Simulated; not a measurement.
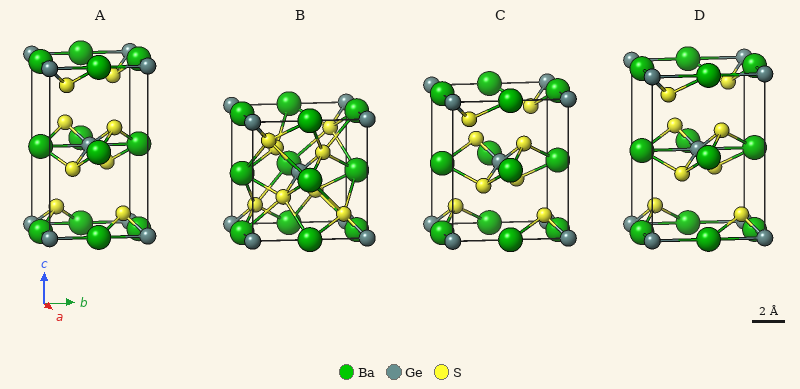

4 geometries from one relaxation of crystalline Ba2GeS4 (built on the Li2WS4-121 type type), in shuffled order. The picture is a ball-and-stick view of the conventional cell (2 times the calculation's cell), seen slightly off an axis. Lengths and directions refer to the drawn axes.

All numbers below come from DFT, PBEsol, plane waves, PAW. Set-up: plane-wave cutoff 420 eV; k-point mesh 6 × 6 × 6; occupations fermi dirac; smearing width 0.03 eV; no spin polarisation; cell and atoms relaxed; force threshold 0.01 eV/Å; at most 120 steps.

**Order the frames from highest to lowest energy.**

A, D, C, B. They are steps 0, 3, 6, 14, at +892 meV per atom, +128 meV per atom, +55.5 meV per atom relative to the last. The largest moves relative to the cell, 0.63 Å, are those of S atoms. Ge and Ba stay in place. The volume changes by −4.8 %, with a = b 6.243 → 7.285 Å (+16.7 %), c 10.754 → 7.521 Å (−30.1 %). Near-neighbour distances that change, for instance: Ba–S 4.666 → 3.600 Å, Ba–Ge 3.121 → 3.642 Å, Ba–S 2.572 → 3.027 Å, Ge–S 2.270 → 2.248 Å. New near contacts form, among them: Ba–S (4.67 → 3.60 Å). Bond angles that change, for instance: S–Ba–S 91.5° → 76.0°, S–Ba–S 117.9° → 130.9°, S–Ge–S 111.4° → 104.5°. The space group stays I-42m (No. 121). Over 12 accepted moves (14 points after the start) the energy falls by 892 meV per atom. Largest force component: 2.7 eV/Å at the start, 0.0017 eV/Å at the end. Pressure: 17.57 GPa at the start and −0.01 GPa at the end. At 2 points the geometry stayed and the basis and grid were re-selected for the new cell (energy shift of 4.4 meV per atom at most each time).

Timing: the PBEsol relaxation behind this (7 atoms in its input) took 1.8 min of wall time on 4 threads of Arm Neoverse V1, with a peak memory of 0.65 GiB. Launch command: `dft run input.yaml --threads 4 --pin off --max-ram 4608MiB --backend cpu --events-out ev --progress --plain --runs-dir out`. The host was shared, so the time is rough. The program was a development build.
